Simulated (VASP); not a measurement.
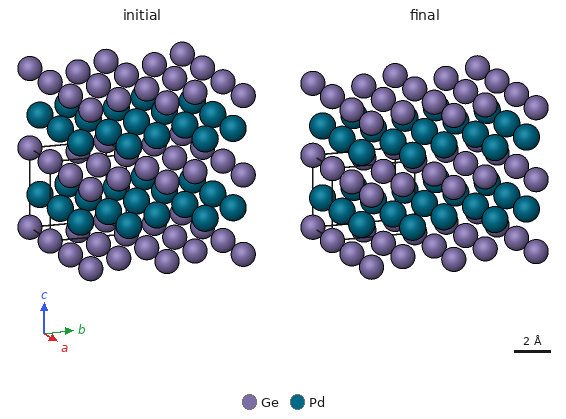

The structure of a crystal of GePd (a generated structure, set up in Cmmm) before (left) and after (right) a relaxation, at one scale.

A spheres-only model of the conventional cell (2 times the calculation's cell), repeated 3 × 2 × 2 with one cell outlined, seen slightly off an axis. Lengths and directions refer to the drawn axes.

The run lets cell and atoms move.

Computed with Kohn-Sham DFT of a periodic cell, PBE, VASP PAW PBE potentials, recommended (VASP 6.6.1).

Input
```
ALGO = Fast ; EDIFF = 1E-4
EDIFFG = -0.08 ; ENCUT = 520
GGA = PE ; IBRION = 2
ISIF = 3 ; ISMEAR = 0
KPAR = 2 ; LASPH = T
LCHARG = F ; LREAL = F
LWAVE = F ; NELM = 60
NSW = 24 ; PREC = Normal
SIGMA = 0.15
```

Launched with:
```bash
cat potpaw_PBE.64/Ge_d/POTCAR potpaw_PBE.64/Pd/POTCAR > POTCAR
mpirun -np 2 vasp_std > vasp.out
```

> What changed between the two?

The relaxation stopped without meeting its thresholds, so the last structure isn't shown to be converged. After 23 geometry steps the energy has fallen by 122 meV per atom. All forces vanish by symmetry, so only the cell relaxes. The pressure goes from −6.79 to −1.13 GPa. The atoms keep their places relative to the cell (all moves are under 0.005 Å). Cell: a 3.282 → 3.157 Å (−3.8 %), b 4.585 → 4.951 Å (+8.0 %), c 4.624 → 4.192 Å (−9.3 %). Volume −5.8 %. Near-neighbour distances that change, for instance: Ge–Pd 2.835 → 2.624 Å, Pd–Pd 2.819 → 2.936 Å, Ge–Pd 3.256 → 3.244 Å. Bond angles that change, for instance: Pd–Ge–Pd 109.3° → 106.0°, Pd–Ge–Pd 70.7° → 74.0°. The space group stays Cmmm (No. 65).

Cost: the PBE cell relaxation behind this (2 atoms in its input) lasted 66 s of wall time on 2 MPI ranks of Intel Xeon Platinum 8488C (Sapphire Rapids). The host was shared with other jobs.
